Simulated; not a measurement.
System: P₂O₃, space group Pn-3m (No. 224) (one of a set of cubic test structures, which need not be the stable phase).

One of the inputs:
```
crystal:
  lattice:
    - [4.832630892302, 0.0, 0.0]
    - [0.0, 4.832630892302, 0.0]
    - [0.0, 0.0, 4.832630892302]
  atoms:
    - { symbol: P, position: [0.25, 0.25, 0.25] }
    - { symbol: P, position: [0.75, 0.75, 0.25] }
    - { symbol: P, position: [0.75, 0.25, 0.75] }
    - { symbol: P, position: [0.25, 0.75, 0.75] }
    - { symbol: O, position: [0.5, 0, 0] }
    - { symbol: O, position: [0, 0.5, 0] }
    - { symbol: O, position: [0, 0, 0.5] }
    - { symbol: O, position: [0.5, 0.5, 0] }
    - { symbol: O, position: [0.5, 0, 0.5] }
    - { symbol: O, position: [0, 0.5, 0.5] }
kpoints:
  mp_grid: { grid: [8, 8, 8] }
hamiltonian:
  xc: pbe
  pseudopotentials: { kind: paw }
scf:
  occupations: { method: fermi_dirac, width: 0.061225619053 }
output:
  forces: true
  stress: true
```

Launched with:
```bash
dft run input.yaml --threads 1
```

Method: equation of state of a cubic crystal from periodic Kohn-Sham density functional theory without spin, third-order Birch-Murnaghan fit to the free energies; pressure corrected for the finite basis (development build). Level: PBE.

```tsv
setting	value
structure type	cubic X2O3
atoms in cell	10
space group number	224
lattice centring	simple cubic
k mesh	8×8×8
occupation method	Fermi–Dirac
occupation width	0.06123 eV
wave cutoff	420 eV
datasets	soft-1 PAW
density tolerance	1.1e-07 eV
bands	38
density cutoff ratio	4
search for lower states	default
```

Predict the energy above the lowest point against volume. The volume takes the values 10.61, 10.83, 11.06, 11.29, 11.51, 11.74, 11.96 Å³/atom.

A third-order Birch–Murnaghan fit gives V0 = 11.29 Å³/atom, B0 = 134 GPa and B′ = 3.5. The energy above the lowest point is 18.9 meV/atom at volume 10.61 Å³/atom and 15.4 meV/atom at 11.96 Å³/atom; the lowest computed point is at volume 11.29 Å³/atom (0.0 meV/atom).

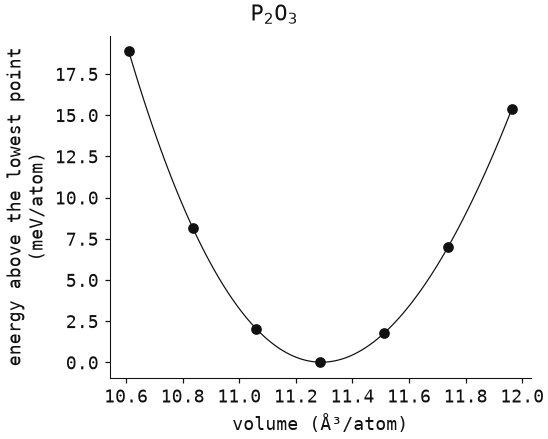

Keep in mind: cubic model structure, not the ambient form; modest k-mesh, values are not fully converged in k.
